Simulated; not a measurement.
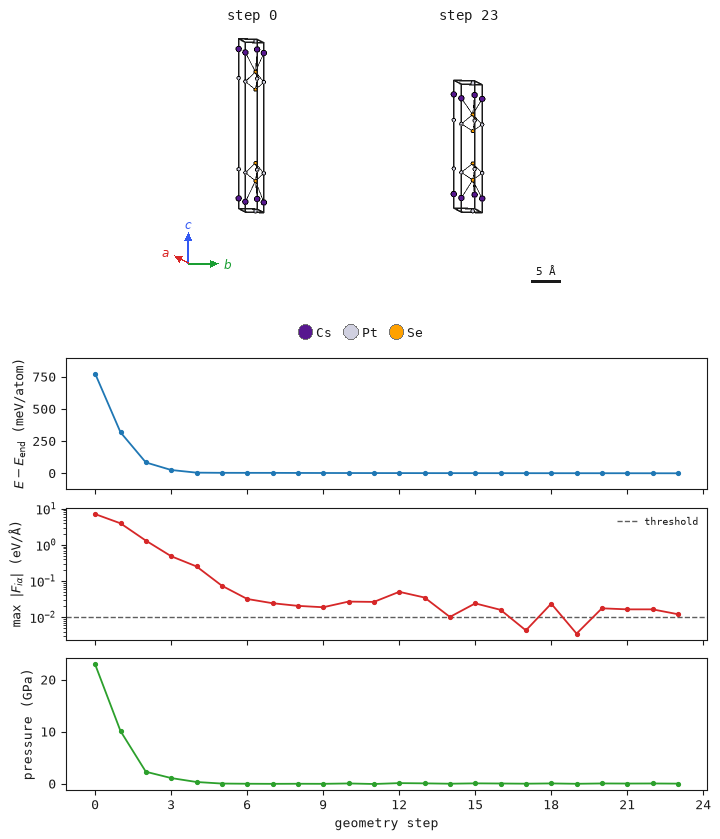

First and last geometry of a relaxation of a crystal of Cs2Pt3Se4 (built on the Te2W3Se4-187 type type), with the history of the run. The picture is a ball-and-stick view of the cell of the calculation, seen from a free direction.

Computed with an electronic-structure code, DFT, PBEsol, plane waves, PAW. Set-up: plane-wave cutoff 420 eV; k-point mesh 9 × 9 × 2; occupations fermi dirac; smearing width 0.03 eV; no spin polarisation; cell and atoms relaxed; force threshold 0.01 eV/Å; at most 120 steps.

Did the run converge, and what did it change?

The run was cut off at its time limit before the relaxation converged, so the last structure is only a point on the way. After 23 geometry steps the energy has fallen by 775 meV per atom. Largest force component: 7.1 eV/Å at the start, 0.012 eV/Å at the end. Pressure: 22.93 GPa at the start and 0.03 GPa at the end. The largest moves relative to the cell, 2.01 Å, are those of Se atoms. Largest moves by element: Se 2.01 Å, Pt 1.78 Å, Cs 1.13 Å. The volume changes by −4.6 %, with a = b 3.230 → 3.635 Å (+12.6 %), c 29.910 → 22.516 Å (−24.7 %). Near-neighbour distances that change, for instance: Cs–Cs 3.577 → 4.960 Å, Cs–Pt 2.584 → 3.249 Å, Cs–Cs 3.230 → 3.635 Å, Se–Se 3.230 → 3.635 Å. Among the angles between lasting bonds that change: Cs–Se–Pt 102.5° → 90.5°, Se–Pt–Se 80.3° → 69.5°, Pt–Se–Pt 82.9° → 91.6°. The space group stays P-6m2 (No. 187).

```
step  E − E(0), meV/atom  largest force component, eV/Å  pressure, GPa  volume, Å³/atom
   0                0.00                         7.1441          22.93           30.026
   1             -455.90                         3.9685          10.14           32.208
   2             -690.28                         1.3178           2.32           35.717
   3             -749.09                         0.4866           1.10           37.402
   4             -769.71                         0.2540           0.35           39.889
   5             -771.08                         0.0743           0.05           39.637
   6             -771.32                         0.0319           0.01           39.557
   7             -771.44                         0.0243          -0.01           39.435
   8             -771.98                         0.0206           0.01           38.540
   9             -772.37                         0.0188          -0.01           37.692
  10             -772.68                         0.0270           0.07           36.798
  11             -772.92                         0.0265          -0.04           36.049
  12             -773.10                         0.0504           0.13           35.221
  13             -773.30                         0.0350           0.09           34.510
  14             -773.47                         0.0102           0.02           33.846
  15             -773.59                         0.0241           0.09           33.119
  16             -773.69                         0.0160           0.06           32.615
  17             -773.81                         0.0043           0.02           31.998
  18             -773.90                         0.0237           0.07           31.366
  19             -774.01                         0.0035           0.00           30.796
  20             -774.10                         0.0176           0.07           30.196
  21             -774.23                         0.0165           0.05           29.668
  22             -774.38                         0.0165           0.06           29.128
  23             -774.63                         0.0121           0.03           28.634
```

Limits of the set-up: without a dispersion correction the spacing of layers or molecules that only dispersion holds together is unreliable.

The PBEsol relaxation behind this (9 atoms in its input) was stopped at its time limit after 5.7 min of wall time on 4 threads of Intel Xeon Platinum 8259CL (Skylake/Cascade Lake), with a peak memory of 1.2 GiB. Launch command: `dft run input.yaml --threads 4 --pin off --max-ram 4608MiB --backend cpu --events-out ev --progress --plain --runs-dir out`. The host was shared with other jobs. The program was a development build.
